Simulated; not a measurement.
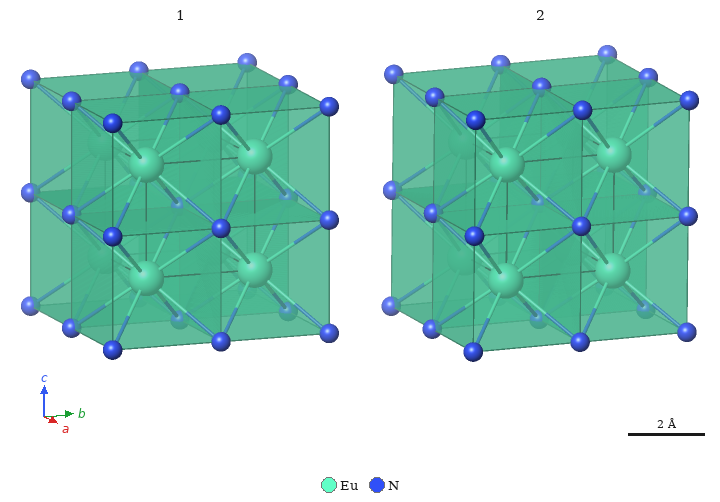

Two geometries of a crystal of EuN (built on the CsCl type): one is the relaxed structure, the other was perturbed away from it. Style: polyhedral. Shown: the cell of the calculation, slightly off an axis.

Theory: DFT PBE, scalar-relativistic, plane waves, PAW. Settings: plane-wave cutoff 420 eV; k-point mesh 12 × 12 × 12; occupations gaussian; smearing width 0.05 eV; collinear spin.

### Which one is perturbed?

Structure 2 is the perturbed one. The cell is strained by +2.7 % along [−1 1 3], −0.6 % roughly along [2 1 0], −2.1 % along [1 −3 1] (volume 0.0 %) and atoms are displaced by 0.05 Å relative to the cell: Eu 0.05 Å roughly along [1 −1 −2], N 0.05 Å roughly along [−1 1 2]. No relaxation follows. The energy rises by 5.2 meV per atom. Pressure: 0.0 GPa before, 0.3 GPa after. The principal stresses (compression positive) are 4.2 GPa along b, 1.8 GPa along a, −5.0 GPa roughly along c. The largest forces, 0.047 eV/Å, act on Eu and N. The absolute magnetisation stays at 7.10 μB per cell. It is metallic before and after. Some distances before and after: Eu–N 2.661 → 2.611 to 2.791 Å. The space group (tolerance 0.01 Å) goes from Pm-3m (No. 221) to P1 (No. 1).

Limits of the set-up: 4f states are treated without a Hubbard U.

Run times: of two timed runs behind this (PBE single point; inputs of 2 atoms), the shorter needed 7.8 s of wall time and the longer 2.2 min, on 2 threads of Arm Neoverse V1. Launch command: `dft run input.yaml --threads 2 --pin off --max-ram 2662MiB --backend cpu --events-out ev --progress --plain --runs-dir out`. The hosts were shared with other jobs. The program was a development build.
